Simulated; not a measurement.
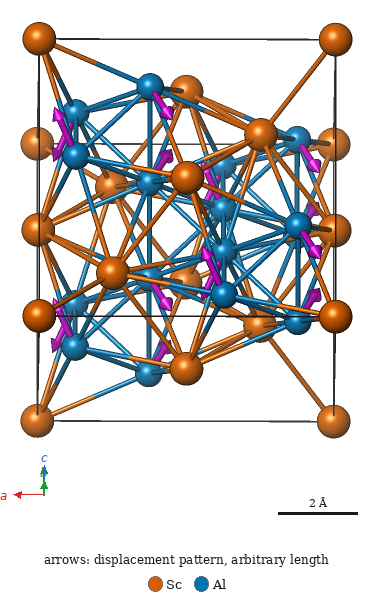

Normal modes of crystalline ScAl2 (a generated structure), at the zone centre. The optical levels lie at 158 (×3), 190 (×3), 198 (×3), 258 (×2), 342 (×3), 458 cm⁻¹. One mode is drawn. Displacements are drawn as purple arrows; their common scale and sign are arbitrary. The picture is a ball-and-stick view of the conventional cell (4 times the calculation's cell), seen from a free direction. Lengths and directions refer to the drawn axes.

These are results of DFT PBE, scalar-relativistic, plane waves, PAW, not measurements. Settings: plane-wave cutoff 420 eV; k-point mesh 8 × 8 × 8; occupations fermi dirac; smearing width 0.15 eV; no spin polarisation.

The frequencies depend somewhat on the k-mesh and the smearing.

Question: Which of these frequencies is the drawn mode's?

Answer: The level at 258 cm⁻¹. This is the E_u mode (doubly degenerate; one member of the set is drawn), optical level 4 of 6, counted from below, silent by symmetry (neither infrared- nor Raman-active). The Sc atoms stay at rest; atoms of one kind move against one another, with no net shift of their sublattice.

Time and hardware: the PBE phonon run behind this took 3.7 min of wall time on one thread of Intel Xeon 6975P-C (Granite Rapids), with a peak memory of 1.5 GiB. The command was `dft run input.yaml --threads 1 --pin off --max-ram 2560MiB --backend cpu --events-out ev --progress --plain --runs-dir out`. The host was shared, so the time is rough. The program was a development build.
